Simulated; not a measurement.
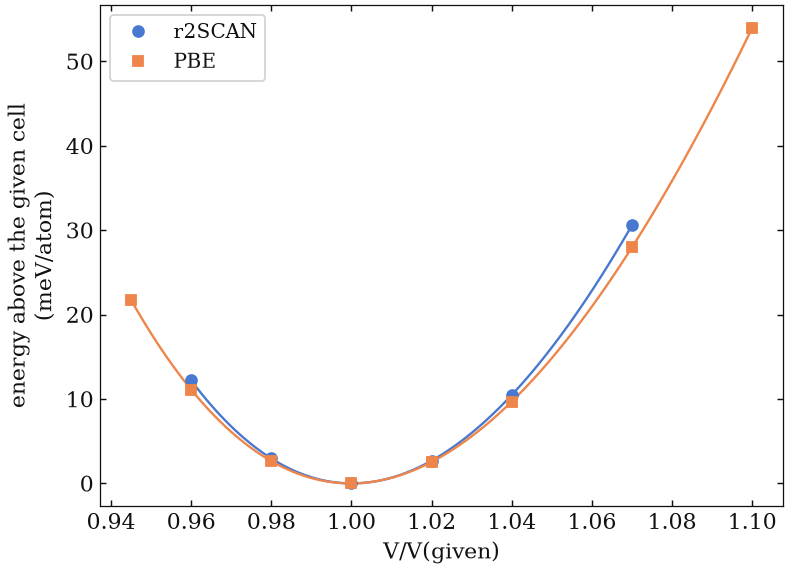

The picture above shows the energy above the given cell against V/V(given), with one curve for each functional, for LuAu (space group Pm-3m).

Method: plane-wave density functional theory, PAW datasets, Gaussian smearing 0.05 eV: equation of state, the given cell scaled in volume with shape and atoms relaxed at each volume; third-order Birch-Murnaghan fit. All runs: no spin polarisation.

| setting | value |
| --- | --- |
| PAW set | soft_2 |
| k mesh | 10×10×10 |
| symmetry use | detected |

Settings that differ: r2SCAN: wave cutoff 500 eV; PBE: wave cutoff 420 eV; V(given) differs: r2SCAN 21.54 Å³/atom, PBE 22.09 Å³/atom.

Question: Order the curves by fitted bulk modulus, smallest first.

Answer: PBE 94, r2SCAN 105 GPa.

Time and hardware: 14 of the runs behind this (inputs of 2 atoms) took 2.1 to 18 s of wall time each (median 3.5 s), on 2 threads of Arm Neoverse V1 or Arm Neoverse V2. The hosts were shared with other jobs. The program was a development build.
